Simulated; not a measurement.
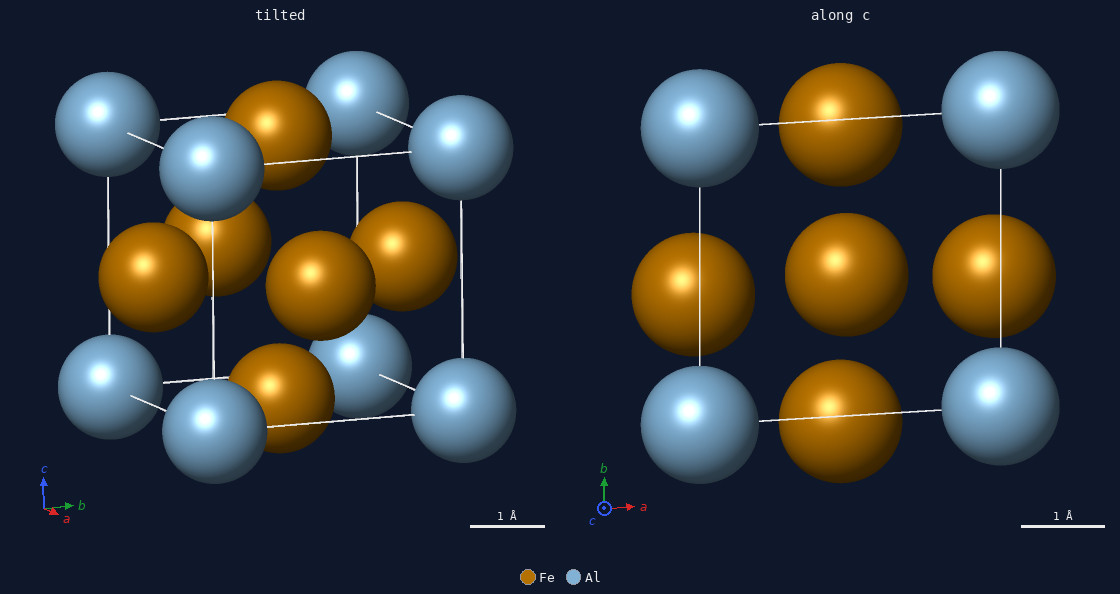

Crystal structure, spheres-only style, seen slightly off an axis and along the c axis. The edges of the unit cell are marked. Cell: a = 3.64 Å, b = 3.58 Å, c = 3.60 Å, α = 88.94°, β = 91.62°, γ = 86.52°.

What is drawn is a generated cell, made by substituting some atoms of a known structure, with the atoms shaken; it hasn't been relaxed. It went into a calculation with the program.

Caption:

Chemical formula AlFe3. The structure is triclinic, space group P1. It is a distorted form of a primitive cubic structure, space group Pm-3m (No. 221) within 0.60 Å: Cu₃Au (L1₂) type. Atoms per cell: 4 (1 Al, 3 Fe).

Method used: unnamed code, DFT, PAW plane waves, LDA. It ran with E_cut = 420 eV, a 5×5×5 k-point grid, Fermi-Dirac smearing of 0.1 eV, collinear spins.

Which atoms carry magnetic moments in this run, and how do they order?

The state reached is ferromagnetic. Sizes: Fe 2.0 to 2.1 μB; net moment 6.3 μB in the run's cell of 4 atoms.

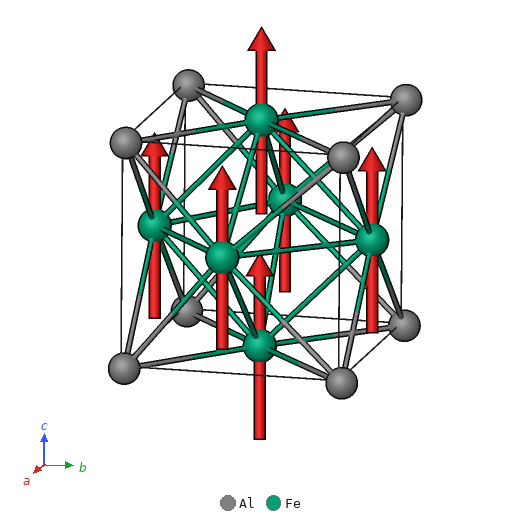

Site moments above 0.25 μB as arrows, small induced ones on non-metal atoms left out (red along the largest or up, blue against, purple across). The run's cell of 4 atoms is drawn, so axes and origin can differ from the first picture.

Classify it as metallic or gapped, with the value.

A metal: bands cross the Fermi level.

Give the Bader charge of each element.

Al +1.55 e; Fe -0.60 to -0.46 e.

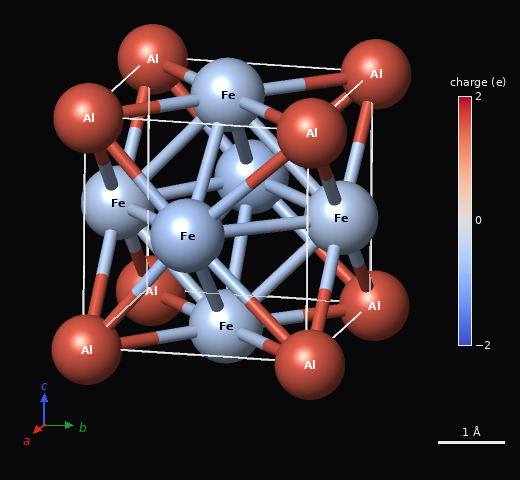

The atoms coloured by those charges. The run's cell of 4 atoms is drawn, so axes and origin can differ from the first picture.

Do the forces and the stress vanish for this geometry?

No. The largest force is 1.89 eV/Å, on Fe. The pressure is -6.0 GPa, so the cell would contract.

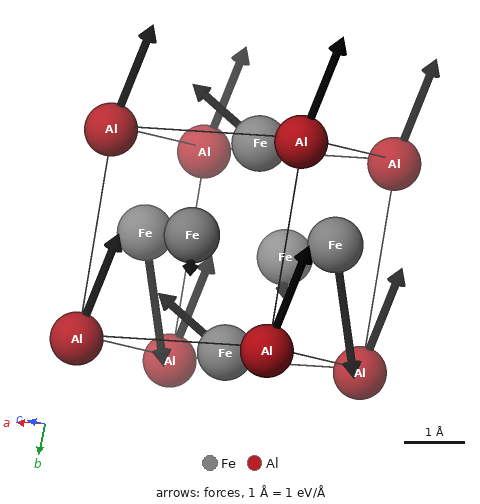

The forces as arrows. The run's cell of 4 atoms is drawn, so axes and origin can differ from the first picture.

Timing: the run behind this (4 atoms in its input) took 81 s of wall time on one thread (processor not recorded). The program was a development build.
